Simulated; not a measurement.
**Band-structure calculation, with input and output: InGa3P4 (part 1 of 2)**

InGa3P4 (P-4m2, 8 atoms in the cell), computed with DFT, PBE0, plane waves, PAW, no spin polarisation.

The structure was built on a prototype by a generator; it need not be a known phase. The geometry comes from this level: r2SCAN. Figures and captions count atoms from 1; the log counts them from 0 in places.

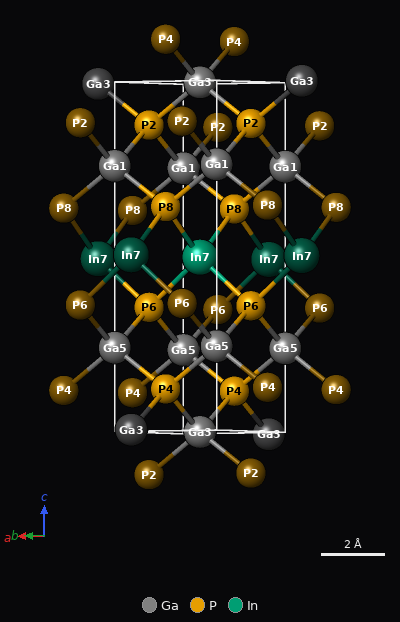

Fig. 1: The structure as given in the input (ball-and-stick view of the cell of the calculation, seen at an oblique angle; neighbours outside the cell are drawn fainter; atoms are numbered from 1 in the order of the input). An atom can appear more than once, as a periodic image. Near neighbours in the periodic cell (some may lie outside the picture): Ga has 4 P at 2.37 to 2.38 Å; P has 4 Ga at 2.38 Å; P has 2 Ga at 2.37 Å and 2 In at 2.52 Å; In has 4 P at 2.52 Å.

**The input**
```yaml
crystal:
  lattice:
    - [3.9272950548, 0.0, 0.0]
    - [0.0, 3.9272950548, 0.0]
    - [0.0, 0.0, 11.1772445164]
  atoms:
    - { symbol: Ga, position: [0.0, 0.0, 0.7599994376] }
    - { symbol: P, position: [0.0, 0.5, 0.8800760305] }
    - { symbol: Ga, position: [0.5, 0.5, 0.0] }
    - { symbol: P, position: [0.5, 0.0, 0.1199239695] }
    - { symbol: Ga, position: [0.0, 0.0, 0.2400005624] }
    - { symbol: P, position: [0.0, 0.5, 0.3587159702] }
    - { symbol: In, position: [0.5, 0.5, 0.5] }
    - { symbol: P, position: [0.5, 0.0, 0.6412840298] }
kpoints:
  mp_grid: { grid: [4, 4, 2] }
  band_path:
    path:
      - [0.0, 0.0, 0.0]
      - [0.0, 0.5, 0.0]
      - [0.5, 0.5, 0.0]
      - [0.0, 0.0, 0.5]
      - [0.0, 0.5, 0.5]
      - [0.5, 0.5, 0.5]
    npoints: 1
hamiltonian:
  xc: pbe0
scf:
  occupations: { method: fixed }
  n_extra_bands: 6
output:
  forces: true
  stress: true
  eigenvalues: true
```

Hardware: 4 threads of Arm Neoverse V1, 24 GiB of memory available, shared host.

Launch command:
```bash
dft run input.yaml --threads 4 --pin off --max-ram 6451MiB --backend cpu --events-out ev --progress --plain --runs-dir out
```

**Output**
```
Warning: output.stress: scf.convergence.dr2_threshold = 1e-7 eV (the SCF's general default) is looser than the 8e-10 eV advised for a printed stress (1e-10 eV for each atom of the cell: 8). What an SCF threshold leaves in a stress goes as its square root, and in the free energy as the threshold itself, and one threshold admits the most on a small cell: of the crystals measured, under no hybrid functional and no lock of the moments, on runs that ended without the residual-converged pass, on stresses that held no estimate of that error, the worst erred by over 100 MPa in a component at 1e-7 eV an atom and by under 5 at 1e-10. Set scf.convergence.dr2_threshold to 8e-10 eV or tighter. The threshold is an SCF's pass mark: one that does not reach it within its budget of iterations ends unconverged, or closes short of it on a stop that the run arms, and scf.convergence.dr2_threshold's page says what that costs each kind of run
Warning: output.stress: scf.exx.energy_threshold = 1e-6 eV is looser than the 8e-8 eV advised for a stress under a hybrid functional (1e-8 eV for each atom of the cell: 8). Every SCF of the exchange loop can meet its threshold on dr2 while the loop round them stops early: no threshold on dr2 bounds what that leaves in the stress. Set scf.exx.energy_threshold to 8e-8 eV or tighter. The threshold is the loop's pass mark: a loop that does not reach it within its budget of cycles ends unconverged, and scf.exx.energy_threshold's page has the law
scf.n_extra_bands = 6 over 36 filled bands (N_el = 72.0): the run solves 42 bands
Engine: dft, aarch64-unknown-linux-gnu
Pseudopotentials: kind: paw
Pseudopotential: Ga, paw, valence charge 13, recommended cutoff 420 eV (normal), Ga.paw
Pseudopotential: P, paw, valence charge 5, recommended cutoff 420 eV (normal), P.paw
Pseudopotential: In, paw, valence charge 13, recommended cutoff 420 eV (normal), In.paw
Functional definition: PBE0
  parameter a = 0.25
  parameter kappa = 0.804
  parameter beta = 0.06672455060314922
  exchange = (1 - a)*pbe_x(kappa = kappa, mu = beta*pi^2/3) + a*exact_x
  correlation = pbe_c(beta = beta)
davidson cushion auto → on  (no smearing: the cushion is to keep the highest requested band from converging to the state above it; pin scf.eigensolver.cushion to override)
Crystal: 8 atoms, lattice volume = 172.394 Å³
Basis set: ecut = 420 eV, 3397 PW (Γ), exchange–correlation on 54×54×150 points (8 copies of the dense FFT grid, shifted against one another)
Bands: 42, of which v1, the nominal top of the filled ones, is band 36 counted from 1 (35 counted from 0)
Symmetry: 8 space group operations
Space group: P-4m2 (ITA 115), of the structure as read, at distance tolerance 5.6e-5 Å
k-points: 12 of 32
Non-local potential: Ga, projectors of the file, l = 0: 2, l = 1: 2, l = 2: 3, l = 3: 1
Non-local potential: P, projectors of the file, l = 0: 2, l = 1: 2, l = 2: 2
Non-local potential: In, projectors of the file, l = 0: 2, l = 1: 2, l = 2: 2, l = 3: 2
PAW form: soft (Blöchl's): semilocal exchange-correlation on the pseudo side does not see the compensation charge
PAW frozen core: Ga, regenerated for the run's functional, and the local potential with it (the file was generated under x = pbe(κ = 0.804, μ = 0.2195149727645171), c = pbe(β = 0.06672455060314922))
PAW frozen core: P, regenerated for the run's functional, and the local potential with it (the file was generated under x = pbe(κ = 0.804, μ = 0.2195149727645171), c = pbe(β = 0.06672455060314922))
PAW frozen core: In, regenerated for the run's functional, and the local potential with it (the file was generated under x = pbe(κ = 0.804, μ = 0.2195149727645171), c = pbe(β = 0.06672455060314922))
PAW one-centre angular grid: Ga, 590 points (default); XC on 64 Gauss nodes
PAW one-centre angular grid: P, 110 points (default); XC on 64 Gauss nodes
PAW one-centre angular grid: In, 590 points (default); XC on 64 Gauss nodes
Initial density: superposition of atomic densities (neutral atoms: chi_scale 0, normalization atom), corrected by the library's trained network
Initial wavefunctions: pseudopotential atomic-orbital guess
Functional: x = pbe(κ = 0.804, μ = 0.2195149727645171), c = pbe(β = 0.06672455060314922), warm-up for x = 0.75 pbe(κ = 0.804, μ = 0.2195149727645171) + 0.25 exact, c = pbe(β = 0.06672455060314922)
SCF iter   1: F=—  HF=-19972.316210 eV  |F-HF|=—  |Δ(HF+E_count)|=         —  Δρ=1.45e-3  dr2=5.21e-3  ethr=1.77e-3  ⟨swp⟩=9.3  Hψ=2402  notcnv=0
preconditioner: auto → none  [insulator: Δε(μ)=1.305 eV  Ē_g=13.376 eV  n_scr=48 (ndim 8)  ℏωp=24.0 eV  f_vac=0.014]
SCF iter   2: F=—  HF=-19972.321122 eV  |F-HF|=—  |Δ(HF+E_count)|=   4.91e-3  Δρ=6.55e-4  dr2=4.10e-3  ethr=7.24e-6  ⟨swp⟩=6.1  Hψ=2105  notcnv=0  defer=7
SCF iter   3: F=—  HF=-19972.320992 eV  |F-HF|=—  |Δ(HF+E_count)|=   1.30e-4  Δρ=4.53e-4  dr2=2.76e-3  ethr=5.69e-6  ⟨swp⟩=5.1  Hψ=1317  notcnv=0  defer=4
SCF iter   4: F=—  HF=-19972.320683 eV  |F-HF|=—  |Δ(HF+E_count)|=   3.09e-4  Δρ=2.44e-4  dr2=3.87e-4  ethr=3.84e-6  ⟨swp⟩=3.2  Hψ=1153  notcnv=0  defer=3
iter 5 solved again at ethr=4.17e-8 eV; its pass at ethr=5.38e-7 eV (dr2=3.00e-5 eV) is discarded
SCF iter   5: F=-19972.320669 eV  HF=-19972.320685 eV  |F-HF|=1.64e-5  |Δ(HF+E_count)|=   2.76e-6  Δρ=8.45e-5  dr2=2.92e-5  ethr=4.17e-8  ⟨swp⟩=3.4  Hψ=2394  notcnv=0  defer=2
SCF 1 stopped early in 5 iterations: F = -19972.320669 eV  dr2 = 2.92e-5
  greatest PAW one-centre occupation: 0.994 electrons in one spin orbital (limit 2), on the Ga atom at site 4 (counted from 0), in its partial waves of l = 2
Initial density: handed on by an earlier stage of this run
Initial wavefunctions: those handed on with the density
Functional: x = 0.75 pbe(κ = 0.804, μ = 0.2195149727645171) + 0.25 exact, c = pbe(β = 0.06672455060314922)
Frozen-core exchange: fock
SCF iter   1: F=—  HF=-19980.169362 eV  |F-HF|=—  |Δ(HF+E_count)|=         —  Δρ=1.06e-2  dr2=7.95e-2  ethr=4.06e-7  ⟨swp⟩=8.7  Hψ=3156  notcnv=0
preconditioner: auto → none  [insulator: Δε(μ)=2.769 eV  Ē_g=16.597 eV  n_scr=48 (ndim 8)  ℏωp=24.0 eV  f_vac=0.012]
SCF iter   2: F=—  HF=-19980.133469 eV  |F-HF|=—  |Δ(HF+E_count)|=   3.59e-2  Δρ=2.34e-3  dr2=1.08e-2  ethr=4.06e-7  ⟨swp⟩=5.0  Hψ=2359  notcnv=0
SCF iter   3: F=—  HF=-19980.173199 eV  |F-HF|=—  |Δ(HF+E_count)|=   3.97e-2  Δρ=2.98e-3  dr2=6.47e-3  ethr=4.06e-7  ⟨swp⟩=5.1  Hψ=2267  notcnv=0
SCF iter   4: F=—  HF=-19980.172310 eV  |F-HF|=—  |Δ(HF+E_count)|=   8.89e-4  Δρ=1.00e-3  dr2=9.74e-4  ethr=4.06e-7  ⟨swp⟩=4.4  Hψ=1929  notcnv=0
SCF iter   5: F=—  HF=-19980.174060 eV  |F-HF|=—  |Δ(HF+E_count)|=   1.75e-3  Δρ=5.33e-4  dr2=1.73e-3  ethr=4.06e-7  ⟨swp⟩=4.8  Hψ=1797  notcnv=0
SCF iter   6: F=—  HF=-19980.174175 eV  |F-HF|=—  |Δ(HF+E_count)|=   1.15e-4  Δρ=3.22e-4  dr2=2.35e-3  ethr=4.06e-7  ⟨swp⟩=5.1  Hψ=1786  notcnv=0
SCF iter   7: F=—  HF=-19980.173766 eV  |F-HF|=—  |Δ(HF+E_count)|=   4.09e-4  Δρ=1.39e-4  dr2=4.42e-4  ethr=4.06e-7  ⟨swp⟩=4.5  Hψ=1276  notcnv=0
SCF iter   8: F=—  HF=-19980.173681 eV  |F-HF|=—  |Δ(HF+E_count)|=   8.51e-5  Δρ=3.06e-5  dr2=2.73e-5  ethr=4.06e-7  ⟨swp⟩=3.8  Hψ=1197  notcnv=0
SCF iter   9: F=-19980.173678 eV  HF=-19980.173678 eV  |F-HF|=2.65e-7  |Δ(HF+E_count)|=   3.07e-6  Δρ=6.16e-6  dr2=8.51e-6  ethr=2.63e-8  ⟨swp⟩=4.1  Hψ=1325  notcnv=0
SCF 2 stopped early in 9 iterations: F = -19980.173678 eV  dr2 = 8.51e-6
  Residual-converged pass: ⟨swp⟩=3.8  Hψ=1757  notcnv=0  max |occ|·‖R‖ = 6.3e-6 eV (tolerance 6.7e-6 eV)  dr2=8.53e-6  dr2_onsite=3.61e-8  max |Δocc| = 0.0e0
  greatest PAW one-centre occupation: 0.995 electrons in one spin orbital (limit 2), on the Ga atom at site 4 (counted from 0), in its partial waves of l = 2
hybrid outer 1: dexx = +4.891e-2 eV, tail = 1.23e-4 eV
Frozen-core exchange: fock
SCF iter   1: F=—  HF=-19980.172966 eV  |F-HF|=—  |Δ(HF+E_count)|=         —  Δρ=4.71e-5  dr2=1.66e-5  ethr=8.51e-7  ⟨swp⟩=3.1  Hψ=1197  notcnv=0
preconditioner: auto → none  [insulator: Δε(μ)=2.857 eV  Ē_g=16.471 eV  n_scr=48 (ndim 8)  ℏωp=24.0 eV  f_vac=0.012]
SCF iter   2: F=—  HF=-19980.172966 eV  |F-HF|=—  |Δ(HF+E_count)|=   2.63e-7  Δρ=1.70e-5  dr2=1.24e-6  ethr=1.98e-8  ⟨swp⟩=4.0  Hψ=1598  notcnv=0
SCF iter   3: F=—  HF=-19980.172972 eV  |F-HF|=—  |Δ(HF+E_count)|=   5.93e-6  Δρ=1.39e-5  dr2=4.42e-7  ethr=4.07e-10  ⟨swp⟩=5.4  Hψ=2033  notcnv=0
SCF iter   4: F=—  HF=-19980.172972 eV  |F-HF|=—  |Δ(HF+E_count)|=   1.14e-7  Δρ=2.91e-6  dr2=5.67e-8  ethr=4.07e-10  ⟨swp⟩=3.7  Hψ=1346  notcnv=0
SCF iter   5: F=—  HF=-19980.172972 eV  |F-HF|=—  |Δ(HF+E_count)|=   3.17e-7  Δρ=2.96e-6  dr2=1.82e-8  ethr=1.48e-11  ⟨swp⟩=5.7  Hψ=2026  notcnv=0  defer=9
SCF iter   6: F=—  HF=-19980.172972 eV  |F-HF|=—  |Δ(HF+E_count)|=   5.96e-9  Δρ=5.33e-7  dr2=5.62e-9  ethr=1.48e-11  ⟨swp⟩=3.5  Hψ=1382  notcnv=0
SCF iter   7: F=-19980.172972 eV  HF=-19980.172972 eV  |F-HF|=1.19e-9  |Δ(HF+E_count)|=   2.73e-8  Δρ=8.90e-7  dr2=2.44e-9  ethr=1.00e-12  ⟨swp⟩=6.8  Hψ=2016  notcnv=0
SCF 3 converged in 7 iterations: F = -19980.172972 eV  dr2 = 2.44e-9
  Residual-converged pass: ⟨swp⟩=2.2  Hψ=929  notcnv=0  max |occ|·‖R‖ = 8.1e-7 eV (tolerance 8.9e-7 eV)  dr2=2.44e-9  dr2_onsite=5.02e-11  max |Δocc| = 0.0e0
  greatest PAW one-centre occupation: 0.995 electrons in one spin orbital (limit 2), on the Ga atom at site 0 (counted from 0), in its partial waves of l = 2
hybrid outer 2: dexx = +7.934e-6 eV, tail = 9.22e-8 eV, Δε = 4.82e-3 eV (about 1.48e-4 eV left of the loop's levels), ΔF = 1.00e-2 eV/Å (tail 1.33e-3)
Frozen-core exchange: fock
SCF iter   1: F=—  HF=-19980.172972 eV  |F-HF|=—  |Δ(HF+E_count)|=         —  Δρ=2.30e-6  dr2=5.86e-9  ethr=6.41e-10  ⟨swp⟩=4.9  Hψ=1249  notcnv=0
preconditioner: auto → none  [insulator: Δε(μ)=2.858 eV  Ē_g=16.471 eV  n_scr=48 (ndim 8)  ℏωp=24.0 eV  f_vac=0.012]
SCF iter   2: F=-19980.172972 eV  HF=-19980.172972 eV  |F-HF|=1.60e-10  |Δ(HF+E_count)|=  3.42e-10  Δρ=5.57e-7  dr2=1.31e-9  ethr=6.65e-12  ⟨swp⟩=4.1  Hψ=1798  notcnv=0
SCF 4 converged in 2 iterations: F = -19980.172972 eV  dr2 = 1.31e-9
  Residual-converged pass: ⟨swp⟩=2.9  Hψ=987  notcnv=0  max |occ|·‖R‖ = 1.4e-6 eV (tolerance 1.4e-6 eV)  dr2=1.31e-9  dr2_onsite=1.05e-10  max |Δocc| = 0.0e0
```

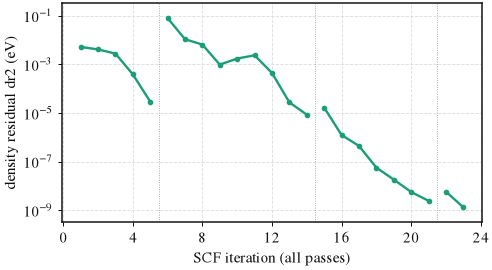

Fig. 2: Convergence of the self-consistent field: density residual dr2 against the SCF iteration. The run starts with a semilocal functional; after that each stretch between dotted lines is one SCF of the hybrid functional between two exact rebuilds of the exchange operator by the outer loop. Early passes are stopped at a loose threshold. The passes take 5, 9, 7 and 2 iterations.

Cost: the PBE0 single point behind this (8 atoms in its input) took 1.8 min (wall time) on 4 threads of Arm Neoverse V1. The machine was shared, so the time is rough. The program was a development build.
